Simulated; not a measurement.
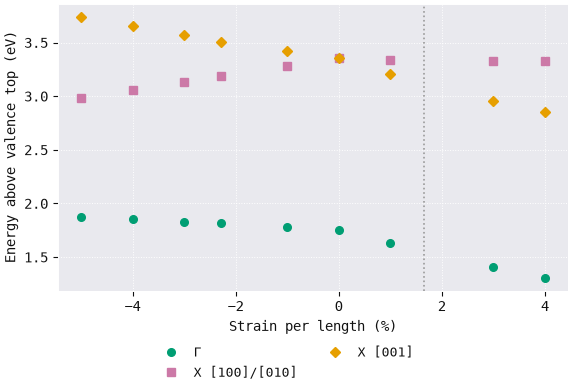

Lowest conduction level at each named k point, counted from the valence-band top at Γ. One run is left out (dotted line).

System: zincblende GaN, space group F-43m (No. 216), 2 atoms in the primitive cell, relaxed with r2SCAN; unstrained, cubic a = 4.498 Å. The cell is strained biaxially in the xy plane; the length along z is relaxed again with r2SCAN. Points keep the names of the unstrained cell; those that the strain makes unlike carry their directions on the cubic axes x, y, z. Method: PBE, built-in PAW set, no spin polarisation, no spin-orbit coupling, 10×10×10 k mesh, 420 eV cutoff, Fermi-Dirac smearing of 0.02 eV.

| strain | Γ (eV) | X [100]/[010] (eV) | X [001] (eV) |
| --- | --- | --- | --- |
| −5 % | 1.87 | 2.99 | 3.74 |
| −4 % | 1.85 | 3.06 | 3.65 |
| −3 % | 1.83 | 3.14 | 3.57 |
| −2.28 % | 1.81 | 3.19 | 3.51 |
| −1 % | 1.78 | 3.28 | 3.42 |
| 0 % | 1.76 | 3.36 | 3.36 |
| +1 % | 1.63 | 3.34 | 3.21 |
| +3 % | 1.41 | 3.32 | 2.95 |
| +4 % | 1.31 | 3.33 | 2.85 |

Estimate the values at +1.65 %.

Answer. Fits through the other points give 1.58 eV at Γ, 3.35 eV at X [100]/[010] and 3.14 eV at X [001] (parabolas). The run itself gives 1.56, 3.33 and 3.12 eV, within 0.02 eV of the estimates.

How does the strain split the X points of the conduction band?

Answer. Unstrained, the X points are equivalent. At −5 % the lowest conduction level is 2.99 eV at X [100]/[010] and 3.74 eV at X [001] above the valence top, a splitting of 0.76 eV, or 151 meV for each 1 % of strain on average.

The strain splits the threefold valence top at Γ, and levels count from its highest part. LDA, GGA and most meta-GGA functionals understate gaps. The usual form of GaN is wurtzite.

Cost: 10 timed runs behind this (PBE single point; inputs of 2 atoms) took 0.68 to 9.8 s of wall time each (median 1.5 s), on 2 to 4 threads of AMD EPYC 7R13 (Zen 3) or Intel Xeon Platinum 8259CL (Skylake/Cascade Lake), where recorded. Launch command of the longest: `dft run input.yaml --threads 2 --pin off --max-ram 2211MiB --backend cpu --events-out ev --progress --plain --runs-dir out`. Some hosts were shared, and the program was a development build.
